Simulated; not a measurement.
**Wannier-function calculation, with input and output: ZnCdSe₂**

ZnCdSe₂ (R3m, 4 atoms in the cell), computed with maximally localised Wannier functions of HSE06 bands, plane waves, PAW (unnamed code).

The structure was built on a prototype by a generator; it need not be a known phase. The run did not end well. The geometry comes from this level: r2SCAN. It belongs to a series of runs on one base structure; here: anion s p. Figures and captions count atoms from 1; the log counts them from 0 in places.

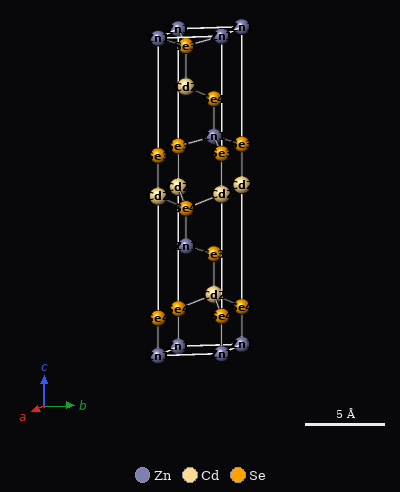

The structure as given in the input (ball-and-stick view of the cell 3 times as large as that of the calculation, set on its symmetry axes, seen slightly off an axis; atoms are numbered from 1 in the order of the input). An atom can appear more than once, as a periodic image.

What the run reported

| quantity | value |
| --- | --- |
| outcome | stopped at the time limit |
| space group (tolerance 0.01 Å) | R3m (160) |
| hardware | 4 threads of Arm Neoverse V1, 24 GiB of memory available, shared host |
| wall time | 9.6 min (CPU time 36 min) |
| peak memory | 2.9 GiB |

What went wrong

The run was cut off by its time limit, so the output is incomplete.

Input
```yaml
crystal:
  lattice:
    - [2.0794383414, 1.2005642862, 6.8631760779]
    - [-2.0794383414, 1.2005642862, 6.8631760779]
    - [0.0, -2.4011285723, 6.8631760779]
  atoms:
    - { symbol: Zn, position: [1.00040616, 0.00040616, 0.00040616] }
    - { symbol: Cd, position: [0.4981709035, 0.4981709035, 0.4981709035] }
    - { symbol: Se, position: [0.369750401, 0.369750401, 0.369750401] }
    - { symbol: Se, position: [0.8816725355, 0.8816725355, 0.8816725355] }
kpoints:
  mp_grid: { grid: [6, 6, 6] }
  band_path:
    path:
      - [0.0, 0.0, 0.0]
      - [-0.5, -0.5, -0.5]
      - [-0.5, -0.1870666259, -0.8129333741]
      - [-0.1870666259, 0.1870666259, -0.5]
      - [0.0, 0.0, -0.5]
      - [0.0, 0.3435333129, -0.3435333129]
      - [-0.3435333129, 0.0, -0.6564666871]
      - [-0.5, 0.0, -0.5]
    npoints: 1
hamiltonian:
  xc: hse06
scf:
  occupations: { method: fixed }
  n_extra_bands: 6
output:
  forces: false
  stress: false
  eigenvalues: true
  wannier:
    kmesh: [6, 6, 6]
    projections: [{ species: Se, l: s, shell: 4 }, { species: Se, l: p, shell: 4 }]
    minimise: true
    write_hr: true
    conv_tol: 1.0e-08
    max_iter: 3000
```

Launched with:
```bash
dft run input.yaml --threads 4 --pin off --max-ram 3686MiB --backend cpu --events-out ev --progress --plain --runs-dir out
```

Output
```
basis.fft_grid_basis auto: the FFT boxes are laid along the combinations [[1, 0, -1], [0, 1, -1], [0, 0, 1]] of the cell's own vectors, 4.159, 4.159 and 7.271 Å long. The dense box has 30×30×50 points. Along the cell's own vectors, as sized, it would have 50×50×50, 2.78 times as many. Of the 6 symmetry operations that the crystal satisfies within crystal.symmetry.tolerance (time reversal apart; of a slab, those that keep its plane) the dense box along the cell's own vectors carries 6, and the one as laid loses 4 of those. basis.fft_grid_basis: typed keeps the cell's own vectors: state it where this run's energies or levels are differenced outside the engine with another run's, or held beside a run that keeps those vectors.
scf.n_extra_bands = 6 over 32 filled bands (N_el = 64.0): the run solves 38 bands
Engine: dft, aarch64-unknown-linux-gnu
Pseudopotentials: kind: paw
Pseudopotential: Zn, paw, valence charge 12, recommended cutoff 420 eV (normal), Zn.paw
Pseudopotential: Cd, paw, valence charge 20, recommended cutoff 420 eV (normal), Cd.paw
Pseudopotential: Se, paw, valence charge 16, recommended cutoff 420 eV (normal), Se.paw
Functional definition: HSE06
  parameter a = 0.25
  parameter omega = 0.11/bohr
  exchange = pbe_x - a*pbe_x_sr(omega) + a*exact_x_sr(omega)
  correlation = pbe_c
davidson cushion auto → on  (no smearing: the cushion is to keep the highest requested band from converging to the state above it; pin scf.eigensolver.cushion to override)
Crystal: 4 atoms, lattice volume = 102.803 Å³
Basis set: ecut = 420 eV, 1961 PW (Γ), FFT grids on a1−a3, a2−a3, a3
Bands: 38, of which v1, the nominal top of the filled ones, is band 32 counted from 1 (31 counted from 0)
Symmetry: 6 space group operations
Space group: R3m (ITA 160), of the structure as read, at distance tolerance 4.7e-5 Å
k-points: 32 of 216 (time reversal used)
Non-local potential: Zn, projectors of the file, l = 0: 2, l = 1: 2, l = 2: 3, l = 3: 1
Non-local potential: Cd, projectors of the file, l = 0: 3, l = 1: 2, l = 2: 2, l = 3: 1
Non-local potential: Se, projectors of the file, l = 0: 2, l = 1: 2, l = 2: 3, l = 3: 1
PAW form: soft (Blöchl's): semilocal exchange-correlation on the pseudo side does not see the compensation charge
PAW frozen core: Zn, regenerated for the run's functional, and the local potential with it (the file was generated under x = pbe(κ = 0.804, μ = 0.2195149727645171), c = pbe(β = 0.06672455060314922))
PAW frozen core: Cd, regenerated for the run's functional, and the local potential with it (the file was generated under x = pbe(κ = 0.804, μ = 0.2195149727645171), c = pbe(β = 0.06672455060314922))
PAW frozen core: Se, regenerated for the run's functional, and the local potential with it (the file was generated under x = pbe(κ = 0.804, μ = 0.2195149727645171), c = pbe(β = 0.06672455060314922))
PAW one-centre angular grid: Zn, 590 points (default); XC on 64 Gauss nodes
PAW one-centre angular grid: Cd, 590 points (default); XC on 64 Gauss nodes
PAW one-centre angular grid: Se, 590 points (default); XC on 64 Gauss nodes
Initial density: superposition of atomic densities (neutral atoms: chi_scale 0, normalization atom), corrected by the library's trained network
Initial wavefunctions: pseudopotential atomic-orbital guess
Functional: x = pbe(κ = 0.804, μ = 0.2195149727645171), c = pbe(β = 0.06672455060314922), warm-up for x = pbe(κ = 0.804, μ = 0.2195149727645171) + 0.25 (exact − pbe) at short range (hse, ω = 0.20786987370883472 Å⁻¹), c = pbe(β = 0.06672455060314922); HSE06 as pw.x's `hse` composes it (authors' and Libxc's form: `xc: wpbeh`)
SCF iter   1: F=—  HF=-22514.213851 eV  |F-HF|=—  |Δ(HF+E_count)|=         —  Δρ=1.52e-3  dr2=2.94e-3  ethr=1.77e-3  ⟨swp⟩=8.7  Hψ=5431  notcnv=0
preconditioner: auto → none  [insulator: Δε(μ)=0.672 eV  Ē_g=11.213 eV  n_scr=28 (ndim 8)  ℏωp=22.0 eV  f_vac=0.165]
SCF iter   2: F=—  HF=-22514.213305 eV  |F-HF|=—  |Δ(HF+E_count)|=   5.46e-4  Δρ=9.68e-4  dr2=7.51e-4  ethr=4.60e-6  ⟨swp⟩=4.9  Hψ=4175  notcnv=0
iter 3 solved again at ethr=6.37e-8 eV; its pass at ethr=1.17e-6 eV (dr2=4.08e-5 eV) is discarded
SCF iter   3: F=-22514.213083 eV  HF=-22514.213045 eV  |F-HF|=3.70e-5  |Δ(HF+E_count)|=   2.59e-4  Δρ=2.12e-4  dr2=4.06e-5  ethr=6.37e-8  ⟨swp⟩=2.0  Hψ=6057  notcnv=0
SCF 1 stopped early in 3 iterations: F = -22514.213083 eV  dr2 = 4.06e-5
  greatest PAW one-centre occupation: 1.000 electrons in one spin orbital (limit 2), on the Cd atom at site 1 (counted from 0), in its partial waves of l = 0
Initial density: handed on by an earlier stage of this run
Initial wavefunctions: those handed on with the density
Functional: x = pbe(κ = 0.804, μ = 0.2195149727645171) + 0.25 (exact − pbe) at short range (hse, ω = 0.20786987370883472 Å⁻¹), c = pbe(β = 0.06672455060314922); HSE06 as pw.x's `hse` composes it (authors' and Libxc's form: `xc: wpbeh`)
Exchange kernel: α = 0.2500, screened, ω = 0.2079 Å⁻¹, Wigner–Seitz truncation, v(0) = 1046.8480 eV·Å³, q-mesh 6×6×6, nearest image of the exchange supercell L = 24.95 Å, pair-density grid 24×24×48, without the augmentation charges, whose exchange is taken in its separable form by FFT convolution over the k-point mesh (the finest that the files' search goes to), smooth part of the exact exchange by density-matrix convolution
Frozen-core exchange: fock
SCF iter   1: F=—  HF=-22521.240703 eV  |F-HF|=—  |Δ(HF+E_count)|=         —  Δρ=1.42e-2  dr2=1.12e-1  ethr=6.34e-7  ⟨swp⟩=7.8  Hψ=6186  notcnv=0
preconditioner: auto → none  [insulator: Δε(μ)=1.633 eV  Ē_g=13.402 eV  n_scr=28 (ndim 8)  ℏωp=22.0 eV  f_vac=0.164]
SCF iter   2: F=—  HF=-22521.201192 eV  |F-HF|=—  |Δ(HF+E_count)|=   3.95e-2  Δρ=2.52e-3  dr2=8.83e-3  ethr=6.34e-7  ⟨swp⟩=5.0  Hψ=5195  notcnv=0
SCF iter   3: F=—  HF=-22521.215750 eV  |F-HF|=—  |Δ(HF+E_count)|=   1.46e-2  Δρ=3.37e-3  dr2=5.69e-3  ethr=6.34e-7  ⟨swp⟩=4.4  Hψ=4882  notcnv=0
SCF iter   4: F=—  HF=-22521.215025 eV  |F-HF|=—  |Δ(HF+E_count)|=   7.26e-4  Δρ=1.28e-3  dr2=1.12e-3  ethr=6.34e-7  ⟨swp⟩=4.0  Hψ=3943  notcnv=0
SCF iter   5: F=—  HF=-22521.215036 eV  |F-HF|=—  |Δ(HF+E_count)|=   1.14e-5  Δρ=1.84e-4  dr2=2.57e-4  ethr=6.34e-7  ⟨swp⟩=3.0  Hψ=3160  notcnv=0
SCF iter   6: F=—  HF=-22521.216188 eV  |F-HF|=—  |Δ(HF+E_count)|=   1.15e-3  Δρ=5.12e-4  dr2=1.65e-4  ethr=2.64e-7  ⟨swp⟩=4.0  Hψ=3690  notcnv=0
SCF iter   7: F=-22521.216102 eV  HF=-22521.216104 eV  |F-HF|=2.48e-6  |Δ(HF+E_count)|=   8.43e-5  Δρ=3.84e-5  dr2=4.39e-6  ethr=2.55e-7  ⟨swp⟩=4.0  Hψ=3289  notcnv=0
SCF 2 stopped early in 7 iterations: F = -22521.216102 eV  dr2 = 4.39e-6
  greatest PAW one-centre occupation: 1.001 electrons in one spin orbital (limit 2), on the Cd atom at site 1 (counted from 0), in its partial waves of l = 1
hybrid outer 1: dexx = +2.328e-2 eV, tail = 1.53e-4 eV
Exchange kernel: α = 0.2500, screened, ω = 0.2079 Å⁻¹, Wigner–Seitz truncation, v(0) = 1046.8480 eV·Å³, q-mesh 6×6×6, nearest image of the exchange supercell L = 24.95 Å, pair-density grid 24×24×48, without the augmentation charges, whose exchange is taken in its separable form by FFT convolution over the k-point mesh (the finest that the files' search goes to), smooth part of the exact exchange by density-matrix convolution
Frozen-core exchange: fock
SCF iter   1: F=—  HF=-22521.215997 eV  |F-HF|=—  |Δ(HF+E_count)|=         —  Δρ=5.87e-5  dr2=2.83e-6  ethr=1.20e-6  ⟨swp⟩=3.0  Hψ=2772  notcnv=0
preconditioner: auto → none  [insulator: Δε(μ)=1.691 eV  Ē_g=13.241 eV  n_scr=28 (ndim 8)  ℏωp=22.0 eV  f_vac=0.167]
SCF iter   2: F=—  HF=-22521.216000 eV  |F-HF|=—  |Δ(HF+E_count)|=   2.60e-6  Δρ=3.52e-5  dr2=7.52e-7  ethr=4.05e-9  ⟨swp⟩=4.0  Hψ=4522  notcnv=0
iter 3 solved again at ethr=3.47e-11 eV; its pass at ethr=8.08e-10 eV (dr2=2.22e-8 eV) is discarded
SCF iter   3: F=—  HF=-22521.216000 eV  |F-HF|=—  |Δ(HF+E_count)|=   1.74e-7  Δρ=7.96e-6  dr2=2.06e-7  ethr=3.47e-11  ⟨swp⟩=3.0  Hψ=6232  notcnv=0
SCF iter   4: F=—  HF=-22521.216001 eV  |F-HF|=—  |Δ(HF+E_count)|=   1.42e-6  Δρ=1.04e-5  dr2=1.41e-7  ethr=3.42e-11  ⟨swp⟩=5.0  Hψ=4897  notcnv=0
SCF iter   5: F=-22521.216001 eV  HF=-22521.216001 eV  |F-HF|=1.47e-8  |Δ(HF+E_count)|=   4.14e-8  Δρ=2.13e-6  dr2=1.07e-8  ethr=3.42e-11  ⟨swp⟩=4.3  Hψ=3698  notcnv=0
SCF 3 converged in 5 iterations: F = -22521.216001 eV  dr2 = 1.07e-8
```

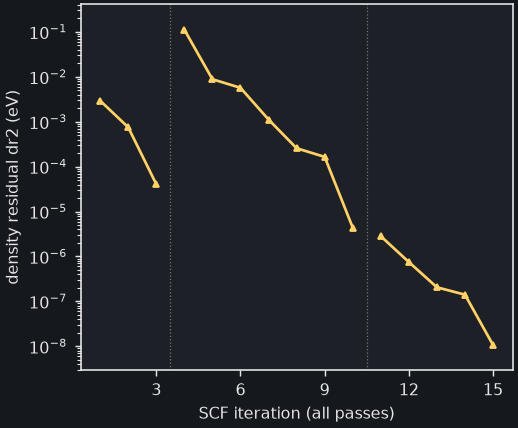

Convergence of the self-consistent field: density residual dr2 against the SCF iteration. The run starts with a semilocal functional; after that each stretch between dotted lines is one SCF of the hybrid functional between two exact rebuilds of the exchange operator by the outer loop. Early passes are stopped at a loose threshold. The passes take 3, 7 and 5 iterations.

```
hybrid outer 2: dexx = +1.685e-6 eV, tail = 1.29e-7 eV, Δε = 4.26e-3 eV (about 1.94e-4 eV left of the loop's levels)
NSCF: frozen V_eff on 8 k-points
NSCF: frozen V_eff on 34 k-points
```
